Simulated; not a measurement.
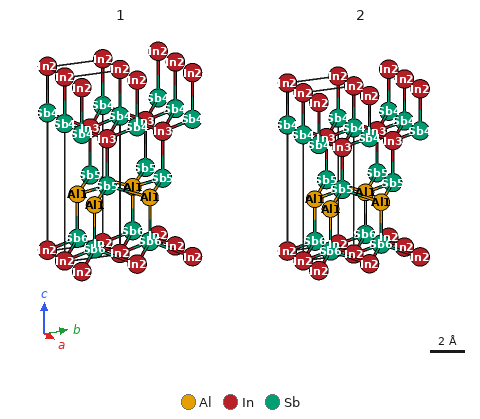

Two geometries of a crystal of AlIn$_{2}$Sb$_{3}$ (a generated structure, set up in P3m1) (coarse preliminary run), drawn at one scale. One is the start of a relaxation, the other its converged end. Style: ball-and-stick. Shown: the cell of the calculation, repeated 2 × 2 × 1 with one cell outlined, slightly off an axis.

Computed with an electronic-structure code, DFT PBE, scalar-relativistic, plane waves, PAW. Set-up: plane-wave cutoff 420 eV; k-point mesh 6 × 6 × 2; occupations gaussian; smearing width 0.1 eV; no spin polarisation; cell and atoms relaxed; force threshold 0.04 eV/Å; at most 70 steps.

**Which of the two is the end point?**

Structure 1 is the relaxed one. The atom that moves furthest relative to the cell is Sb6 (0.13 Å along +c). Largest moves by element: Sb 0.13 Å, In 0.07 Å. Al stays in place. Cell: a = b 4.198 → 4.589 Å (+9.3 %), c 10.283 → 11.253 Å (+9.4 %). Volume +30.8 %. Near-neighbour distances that change, for instance: In3–Sb5 2.571 → 2.870 Å, In2–Sb4 2.571 → 2.852 Å, In2–Sb6 2.571 → 2.837 Å, Al1–Sb5 2.571 → 2.770 Å. Among the angles between lasting bonds that change: Sb5–Al1–Sb6 109.5° → 107.0°, Al1–Sb5–In3 109.5° → 107.0°, Sb5–Al1–Sb5 109.5° → 111.9°. The space group stays P3m1 (No. 156). After 4 accepted moves (5 points after the start) the energy has fallen by 444 meV per atom. The largest force component goes from 1.6 to 0.021 eV/Å. Pressure: 21.36 GPa at the start and 0.15 GPa at the end. The SCF was repeated once at an unchanged geometry on a basis and grid sized afresh for the cell, which shifted the energy by 3.6 meV per atom at most. Cost: 75 s on 1 thread of Intel(R) Xeon(R) Platinum 8259CL CPU @ 2.50GHz (Skylake/Cascade Lake), on a shared host, peak memory 0.53 GiB.
